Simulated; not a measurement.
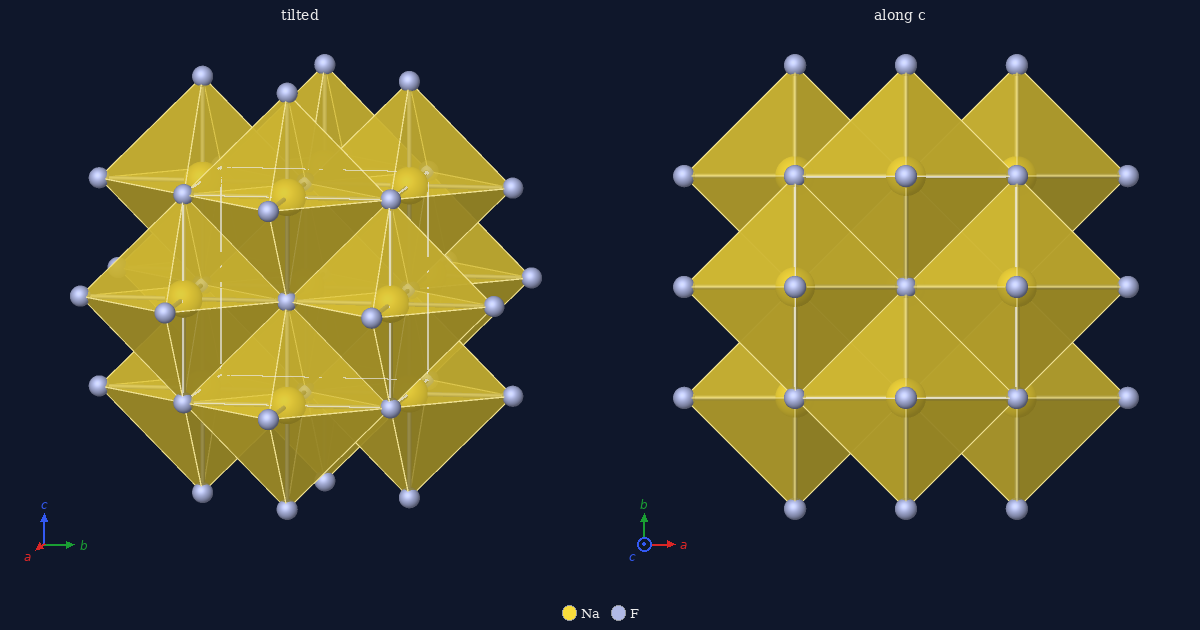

Shown here is a polyhedral view of the crystal, taken slightly off an axis and along the c axis. Lines trace the edges of the conventional unit cell. A few atoms beyond the faces are included.

NaF, rock salt (NaCl type), space group Fm-3m (No. 225), a = 4.701 Å, b = 4.701 Å, c = 4.701 Å, α = 90.00°, β = 90.00°, γ = 90.00°. Provenance: a structure type filled with these elements by a generator (whether the compound takes this form wasn't checked). Earlier steps of the study may have refined or changed the cell and positions. It went into a calculation with the program.

This one geometry was computed with an electronic-structure code (DFT, plane waves, PAW) at three levels of theory: LDA, PBE and HSE06.

Which level gives the highest pressure at this volume, and what does that say about its equilibrium volume?

Answer. Highest: PBE (0.0 GPa), which points to the largest equilibrium volume. Lowest, with the smallest volume: LDA (-5.8 GPa). Levels within 0.5 GPa of each other can't be told apart.

How does the band gap change with the level of theory?

Answer. LDA: a gap of 5.76 eV, direct; PBE: a gap of 6.09 eV, direct; HSE06: a gap of 8.23 eV, direct.

Collect the results in a table.

Answer.
| level | cutoff (eV) | k-mesh of the run's cell | gap (eV) | pressure (GPa) |
| --- | --- | --- | --- | --- |
| LDA | 420 | 8×8×8 | 5.76 | -5.8 |
| PBE | 420 | 8×8×8 | 6.09 | 0.0 |
| HSE06 | 420 | 6×6×6 | 8.23 | -1.8 |

Gaps are taken on the k-mesh, the band path or extra points of each run.

Wall time of the runs with 2 atoms in the input: LDA single point, 9.4 s; PBE single point, 9.6 s; HSE06 single point, 81 s. They ran on one thread of Arm Neoverse V1. Launch command: `dft run input.yaml --threads 1 --pin off --max-ram 2560MiB --backend cpu --events-out ev --progress --plain --runs-dir out`. The times give a sense of scale, and aren't a controlled comparison. The hosts were shared, so the times are rough. The program was a development build.
